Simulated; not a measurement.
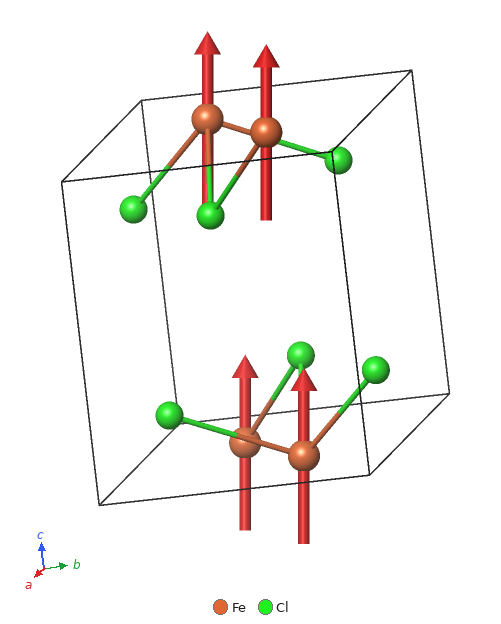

Drawn in the ball-and-stick manner and seen slightly off an axis. The lines enclose the cell (the run's own, in a reduced setting); boundary atoms appear with their images. Arrows are the site magnetic moments above 0.25 μB (those induced on non-metal atoms are left out); longer means larger, and red and blue are up and down (without spin-orbit coupling the axis itself is arbitrary).

This is one of several states within 2 meV/atom of each other for FeCl$_{3}$. Results below were computed with an electronic-structure code, DFT, PAW plane waves, r2SCAN; the settings were a cutoff energy of 500 eV, k-points about 0.35 Å⁻¹ apart, Fermi-Dirac smearing of 0.1 eV, collinear spins.

### Classify the order and state the moments.

Ferromagnetic (within this cell). Site moments: 2 Fe +3.9 to +4.0 μB. The net spin moment of the whole cell is 10.0 μB, including what lies between the atoms and on sites without an arrow.

Where the cell comes from: a known structure type with the cell strained and the atoms shaken on purpose. No relaxation was applied. The program was used for an electronic-structure calculation on it.

At this level of theory the cell isn't at rest (force components up to 1.1 eV/Å), so its distances can differ from those at equilibrium, the more so the softer the solid, and its magnetic state may change on relaxation.

Time and hardware: the run behind this (8 atoms in its input) took 3.5 min of wall time on one thread (processor not recorded). The program was a development build.
